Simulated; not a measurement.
# Two runs on Ge

System: Ge (I4₁/amd, 2 atoms in the cell).
Method of the first run: DFT, PBE, norm-conserving pseudopotentials, the program's default files, scalar-relativistic, no spin polarisation.

Text and figures count atoms from 1; the logs count them from 0 in places.

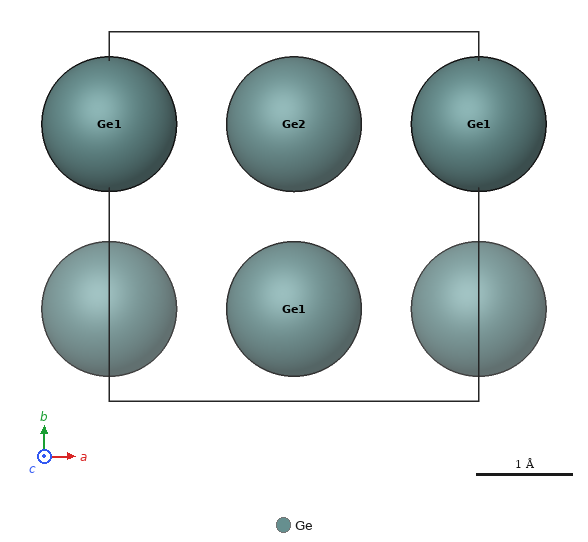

The input geometry (spheres-only view of the cell 2 times as large as that of the calculation, set on its symmetry axes, along the c axis; atoms are numbered from 1 in the order of the input).

## Input file, the first run
```yaml
crystal:
  lattice:
    - [-1.9269744595, 1.9269744595, 1.040101275]
    - [1.9269744595, -1.9269744595, 1.040101275]
    - [1.9269744595, 1.9269744595, -1.040101275]
  atoms:
    - { symbol: Ge, position: [-0.375, -0.125, -0.25] }
    - { symbol: Ge, position: [0.375, 0.125, 0.25] }
kpoints:
  mp_grid: { grid: [17, 17, 17] }
scf:
  occupations: { method: fermi_dirac, width: 0.1 }
hamiltonian:
  xc: pbe
  pseudopotentials: { kind: nc }
output:
  forces: true
  stress: true
  eigenvalues: true
```

Command:
```bash
dft run input.yaml --threads 1 --pin off --max-ram 2048MiB --backend cpu --events-out ev --progress --plain --runs-dir out
```

Hardware: 1 thread of Arm Neoverse V1, 112 GiB of memory available, shared host.

## Output, shortened to warnings, some set-up lines, iterations and results (the first run)
```
Basis set: ecut = 1061.244064 eV, 1229 PW (Γ), exchange–correlation on 64×64×64 points (8 copies of the dense FFT grid, shifted against one another)
Symmetry: 16 space group operations
k-points: 405 of 4913
Initial density: superposition of atomic densities (chi_scale 0.1, normalization cell)
[...]
SCF iter   1: F=—  HF=-4844.848915 eV  |F-HF|=—  |Δ(HF+E_count)|=         —  Δρ=8.87e-2  dr2=5.24e-1  ethr=3.10e-3  ⟨swp⟩=6.0  Hψ=37131  notcnv=0
SCF iter   2: F=—  HF=-4844.691437 eV  |F-HF|=—  |Δ(HF+E_count)|=   1.57e-1  Δρ=4.64e-2  dr2=1.44e-1  ethr=1.87e-3  ⟨swp⟩=2.0  Hψ=12029  notcnv=0  defer=10
SCF iter   3: F=—  HF=-4844.647574 eV  |F-HF|=—  |Δ(HF+E_count)|=   4.39e-2  Δρ=5.03e-3  dr2=6.46e-4  ethr=5.15e-4  ⟨swp⟩=2.0  Hψ=14523  notcnv=0  defer=10
SCF iter   4: F=—  HF=-4844.647763 eV  |F-HF|=—  |Δ(HF+E_count)|=   1.89e-4  Δρ=2.38e-4  dr2=1.65e-6  ethr=2.31e-6  ⟨swp⟩=1.2  Hψ=7713  notcnv=0  defer=10
SCF iter   5: F=—  HF=-4844.647754 eV  |F-HF|=—  |Δ(HF+E_count)|=   9.24e-6  Δρ=2.44e-5  dr2=1.46e-8  ethr=3.57e-10  ⟨swp⟩=8.2  Hψ=41051  notcnv=0
SCF iter   6: F=-4844.647754 eV  HF=-4844.647754 eV  |F-HF|=3.64e-11  |Δ(HF+E_count)|=  5.68e-10  Δρ=3.54e-6  dr2=2.86e-10  ethr=5.22e-11  ⟨swp⟩=1.8  Hψ=22703  notcnv=0
SCF 1 converged in 6 iterations: F = -4844.647754 eV  dr2 = 2.86e-10
SCF converged after 6 iterations
Free energy (F): -4844.647754 eV
Harris-Foulkes:  -4844.647754 eV  (|F-HF|=3.64e-11)
Internal energy: -4844.633478 eV  (E = F + TS)
E sigma→0 (E₀):  -4844.640616 eV
Entropy (-TS):   -0.014276 eV (-7.138 meV/atom)
Fermi energy:    35.427364 eV
--- Per-component energies (eV) ---
  E_band       = 347.133497
  E_kinetic    = 3696.367314
  E_local      = -2114.020367  (includes V_loc(G=0)·N_el)
  E_nonlocal   = -1859.527828
  E_hartree    = 723.587942
  E_xc         = -1210.197840
  E_vxc        = -822.861014  (∫ρ·V_xc dr)
  E_ewald      = -4080.842698
  E_smearing   = -0.014276  (= −TS)
  E_closure    = -0.000000  (closes the sum)
  Σ components = -4844.647754   (vs F -4844.647754, Δ=0.00e0)
--- Forces (eV/Å), atoms counted from 1 ---
  atom   1  Ge     0.00000000     0.00000000     0.00000000
  atom   2  Ge     0.00000000     0.00000000     0.00000000
  max |Σ_I F_I| component: 0.00e0 eV/Å
--- Stress (GPa, compression-positive) ---
      514.835216       0.000000       0.000000
        0.000000     514.835216       0.000000
        0.000000       0.000000     514.286268
  P = ⅓ Tr σ = 514.6522 GPa (5146.522 kbar)
```

For the second run the input was changed thus:
```diff
-  pseudopotentials: { kind: nc }
+  pseudopotentials: { kind: all_electron, datasets: crystal }
```

How does the second run compare with the first run?

The total energies belong to different models, so their difference says nothing on which is more stable or more accurate. The pressure goes from 514.65 to 513.62 GPa. The SCF takes 7 iterations against 6. The plane waves at Γ go from 1229 to 501. On the same kind of shared host the second run took about 3.1 times as long. The two runs start from different initial densities, which also moves the count.

## Output, shortened to warnings, some set-up lines, iterations and results (the second run)
```
Basis set: ecut = 580 eV, 501 PW (Γ), exchange–correlation on 48×48×48 points (8 copies of the dense FFT grid, shifted against one another)
Symmetry: 16 space group operations
k-points: 405 of 4913
Initial density: superposition of atomic densities (neutral atoms: chi_scale 0, normalization atom)
[...]
SCF iter   1: F=—  HF=-114216.421377 eV  |F-HF|=—  |Δ(HF+E_count)|=         —  Δρ=8.40e-2  dr2=4.84e-1  ethr=1.81e-3  ⟨swp⟩=3.3  Hψ=37649  notcnv=0
SCF iter   2: F=—  HF=-114216.285422 eV  |F-HF|=—  |Δ(HF+E_count)|=   1.36e-1  Δρ=5.56e-2  dr2=2.15e-1  ethr=1.73e-3  ⟨swp⟩=2.0  Hψ=13709  notcnv=0  defer=2
SCF iter   3: F=—  HF=-114216.190237 eV  |F-HF|=—  |Δ(HF+E_count)|=   9.52e-2  Δρ=7.16e-3  dr2=2.98e-3  ethr=1.07e-5  ⟨swp⟩=2.6  Hψ=32440  notcnv=0  defer=4
SCF iter   4: F=—  HF=-114216.185229 eV  |F-HF|=—  |Δ(HF+E_count)|=   5.01e-3  Δρ=2.79e-3  dr2=5.11e-4  ethr=1.06e-5  ⟨swp⟩=3.0  Hψ=18899  notcnv=0
SCF iter   5: F=—  HF=-114216.186483 eV  |F-HF|=—  |Δ(HF+E_count)|=   1.25e-3  Δρ=5.06e-4  dr2=7.52e-6  ethr=1.83e-6  ⟨swp⟩=3.0  Hψ=17617  notcnv=0
SCF iter   6: F=—  HF=-114216.186521 eV  |F-HF|=—  |Δ(HF+E_count)|=   3.78e-5  Δρ=1.78e-4  dr2=1.27e-6  ethr=2.69e-8  ⟨swp⟩=3.0  Hψ=19108  notcnv=0  defer=1
SCF iter   7: F=-114216.186523 eV  HF=-114216.186523 eV  |F-HF|=1.53e-8  |Δ(HF+E_count)|=   1.78e-6  Δρ=1.62e-5  dr2=1.05e-8  ethr=4.52e-9  ⟨swp⟩=3.0  Hψ=14794  notcnv=0
SCF 1 converged in 7 iterations: F = -114216.186524 eV  dr2 = 1.05e-8
  Residual-converged pass: ⟨swp⟩=3.0  Hψ=18309  notcnv=0  max |occ|·‖R‖ = 5.3e-6 eV (tolerance 5.3e-6 eV)  dr2=1.04e-8  dr2_onsite=3.06e-8  max |Δocc| = 2.9e-9
SCF converged after 7 iterations
Free energy (F): -114216.186524 eV
Harris-Foulkes:  -114216.186524 eV  (|F-HF|=1.53e-8)
Internal energy: -114216.172330 eV  (E = F + TS)
E sigma→0 (E₀):  -114216.179427 eV
Entropy (-TS):   -0.014195 eV (-7.097 meV/atom)
Past the cutoff: the bands carry plane waves up to 1.75 times it, of which those up to 1.5 times it add -0.000152 eV an atom, each by itself; the spheres take 0.000172 eV an atom off the energy for waves past 1.75 times it
By the cutoff:   a pressure is off by up to 0.010 GPa (1.2 times the spheres' own share and the shells' term, over an atom's volume, and 0.004 GPa: a bound that held against runs at twice the plane waves)
Past the cutoffs: a stress includes 0.0060 GPa for waves and charges beyond them, in addition to the slope of what the spheres take
In the spheres:  the bands' charges fall short by 6.5e-8 e at most (sound up to 1e-3), those of shells solved beside the bands by 1.5e-8 e (sound up to 5e-4)
Fermi energy:    36.697104 eV
--- Per-component energies (eV) ---
  E_band       = 388.587924
  E_kinetic    = 402.849155
  E_local      = -7158.978884  (includes V_loc(G=0)·N_el)
  E_nonlocal   = -61.663619
  E_hartree    = 3645.408772
  E_xc         = -164.055862
  E_vxc        = -194.484925  (∫ρ·V_xc dr)
  E_paw        = -119728.228194  (= ΣΔE_a)
  E_vpaw       = -18815.620022  (= ΣTr[D̂ρ^β])
  E_ewald      = -10077.182990
  E_smearing   = -0.014195  (= −TS)
  E_closure    = 18925.679292  (closes the sum)
  Σ components = -114216.186524   (vs F -114216.186524, Δ=0.00e0)
  The terms above E_closure are by the made datasets' own strengths, without shells solved beside the bands.
--- Forces (eV/Å), atoms counted from 1 ---
  atom   1  Ge     0.00000000     0.00000000     0.00000000
  atom   2  Ge     0.00000000     0.00000000     0.00000000
  max |Σ_I F_I| component: 0.00e0 eV/Å
--- Stress (GPa, compression-positive) ---
      513.610478      -0.000000       0.000000
       -0.000000     513.610478      -0.000000
        0.000000       0.000000     513.630679
  P = ⅓ Tr σ = 513.6172 GPa (5136.172 kbar)
  It holds what live shells' own plane waves past their cutoff add
```

## The two runs side by side

| quantity | the first run | the second run |
| --- | --- | --- |
| outcome | converged | converged |
| free energy per atom (eV) | −2422.3239 | −57108.0933 |
| energy per atom, smearing taken to zero (eV) | −2422.3203 | −57108.0897 |
| pressure (GPa) | 514.65 | 513.62 |
| largest force (eV/Å) | 0.000 | 0.000 |
| SCF iterations | 6 | 7 |
| irreducible k-points | 405 | 405 |
| plane waves at Γ | 1229 | 501 |
| wall time (shared host) | 20 s | 62 s |

For the first run: The cell is under a pressure of 515 GPa at this level, so it is not at its equilibrium volume. For the second run: The cell is under a pressure of 514 GPa at this level, so it is not at its equilibrium volume.
